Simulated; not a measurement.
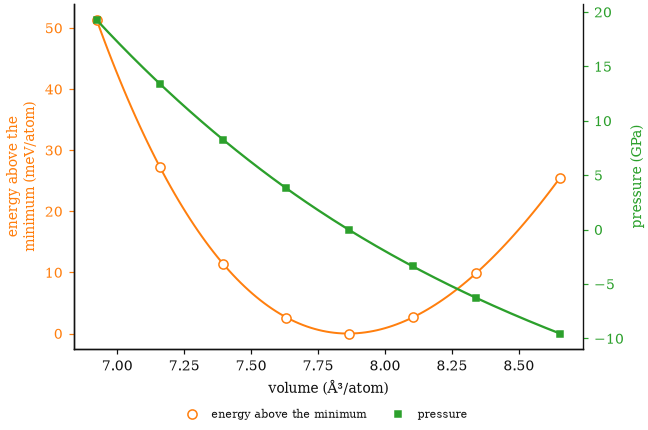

Computed with an electronic-structure code: third-order Birch-Murnaghan fit to density functional energies at scaled volumes of the given relaxed cell, shape and atoms relaxed at each volume (as far as symmetry leaves them free); energies count from the fitted minimum; plane waves with PAW datasets, Γ-centred k mesh. Level: PBE, no spin polarisation.

- wave cutoff: 420 eV
- k mesh: 30×30×30
- occupations: Gaussian
- smearing width: 0.1 eV

Cell as given: a = 2.232 Å, b = 2.232 Å, c = 2.232 Å, α = 60.00°, β = 60.00°, γ = 60.00°; 1 atom.

Figure. Energy above the minimum and pressure against volume for Be, space group Fm-3m (No. 225).

A third-order Birch–Murnaghan fit gives V0 = 7.86 Å³/atom, B0 = 120 GPa and B′ = 3.8. The energy above the minimum is 51.3 meV/atom at volume 6.923 Å³/atom and 25.5 meV/atom at 8.654 Å³/atom; the lowest computed point is at volume 7.867 Å³/atom (0.0 meV/atom), in a single well. The pressure falls from 19.28 GPa at volume 6.923 Å³/atom to −9.55 GPa at 8.654 Å³/atom, and changes sign near 7.86 Å³/atom. The solid is metallic at every point.

Wall-clock times, where recorded: PBE single point (7 runs), 4.6 to 8 s each; PBE cell relaxation, 15 s. They ran on one thread of Intel Xeon at 2.5 GHz (Skylake/Cascade Lake). The times give a sense of scale, and aren't a controlled comparison. The hosts were shared, and the program was a development build.
